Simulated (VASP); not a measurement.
This input was run:

POSCAR:
```
BaFeO3
1.0
    5.7394610000      0.0000000000      0.0000000000
   -2.8697300000      4.9705190000      0.0000000000
    0.0000000000      0.0000000000      4.8220700000
Ba Fe O
2 2 6
Direct
    0.6666670000      0.3333330000      0.7500000000
    0.3333330000      0.6666670000      0.2500000000
    0.0000000000      0.0000000000      0.0000000000
    0.0000000000      0.0000000000      0.5000000000
    0.8523050000      0.1476950000      0.2500000000
    0.1476950000      0.8523050000      0.7500000000
    0.8523050000      0.7046110000      0.2500000000
    0.1476950000      0.2953890000      0.7500000000
    0.2953890000      0.1476950000      0.2500000000
    0.7046110000      0.8523050000      0.7500000000
```

INCAR.step1:
```
SYSTEM = BaFeO3
  PREC = Accurate
  ENCUT = 520
  EDIFF = 1E-6
  ISMEAR = 0
  SIGMA = 0.1
  LREAL = .FALSE.
  LASPH = .TRUE.
  NELM = 100
  ALGO = Normal
  ISIF = 2
  LWAVE = .FALSE.
  LCHARG = .TRUE.
  ISPIN = 2
  MAGMOM = 0.01 0.01 1.69 1.69 0.07 0.07 0.07 0.07 0.07 0.07
  LORBIT = 11
  LMAXMIX = 4
  GGA = PE
  NBANDS = 51
  KPAR = 4
```

KPOINTS.step1:
```
regular mesh
0
G
  6 6 6
  0 0 0
```

INCAR.step2:
```
SYSTEM = BaFeO3
  PREC = Accurate
  ENCUT = 520
  EDIFF = 1E-6
  ISMEAR = 0
  SIGMA = 0.05
  LREAL = .FALSE.
  LASPH = .TRUE.
  NELM = 100
  ALGO = Normal
  ISIF = 2
  LWAVE = .FALSE.
  LCHARG = .FALSE.
  ISPIN = 2
  MAGMOM = 0.01 0.01 1.69 1.69 0.07 0.07 0.07 0.07 0.07 0.07
  LORBIT = 11
  LMAXMIX = 4
  GGA = PE
  NBANDS = 51
  KPAR = 4
  ICHARG = 11
```

KPOINTS.step2:
```
path GMKGALHA,LM,KH
15
line-mode
reciprocal
 0.0000000000  0.0000000000  0.0000000000  G
 0.5000000000  0.0000000000  0.0000000000  M

 0.5000000000  0.0000000000  0.0000000000  M
 0.3333333333  0.3333333333  0.0000000000  K

 0.3333333333  0.3333333333  0.0000000000  K
 0.0000000000  0.0000000000  0.0000000000  G

 0.0000000000  0.0000000000  0.0000000000  G
 0.0000000000  0.0000000000  0.5000000000  A

 0.0000000000  0.0000000000  0.5000000000  A
 0.5000000000  0.0000000000  0.5000000000  L

 0.5000000000  0.0000000000  0.5000000000  L
 0.3333333333  0.3333333333  0.5000000000  H

 0.3333333333  0.3333333333  0.5000000000  H
 0.0000000000  0.0000000000  0.5000000000  A

 0.5000000000  0.0000000000  0.5000000000  L
 0.5000000000  0.0000000000  0.0000000000  M

 0.3333333333  0.3333333333  0.0000000000  K
 0.3333333333  0.3333333333  0.5000000000  H
```

System: BaFeO₃, space group P6_3/mmc, 10 atoms in the cell.

Level of theory: PBE, VASP PAW PBE potentials, release 64 (Ba_sv, Fe, O), collinear spin, ferromagnetic start, no spin-orbit coupling, 6×6×6 k mesh, 520 eV cutoff, Gaussian smearing of 0.1 eV; code VASP 6.6.1.

What does the calculation give for the electronic structure? The path is Γ–M–K–Γ–A–L–H–A|L–M|K–H.

A half-metal: spin-down bands cross the Fermi level, while the spin-up bands leave a gap of 1.77 eV along the path around it. The cell's moment is 4.0 μB, a whole number as a half-metal requires. Bands cross the Fermi level on Γ–A, L–M and K–H, and not on Γ–M, M–K, K–Γ, A–L, L–H and H–A. At A the nearest levels lie 1.11 eV below and 0.30 eV above the Fermi level.

Semilocal functionals often make such compounds metallic where correlation or magnetic order opens a gap, which also shifts bond lengths. The magnetic state is the one that this start led to; another may lie lower. The cell was built by a generator and needn't be a form met in nature.

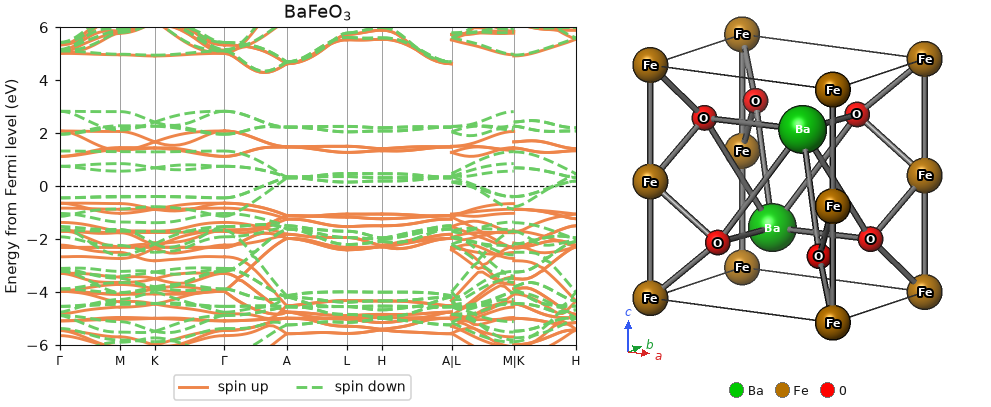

Band structure, beside the structure. Energies are counted from the Fermi level.

The PBE band structure behind this (10 atoms in its input) needed 3.5 min (wall time) on 4 MPI ranks of Intel Xeon 6975P-C (Granite Rapids). Launch command: `mpirun -np 4 vasp_std > vasp.out`. The host was shared with other jobs.
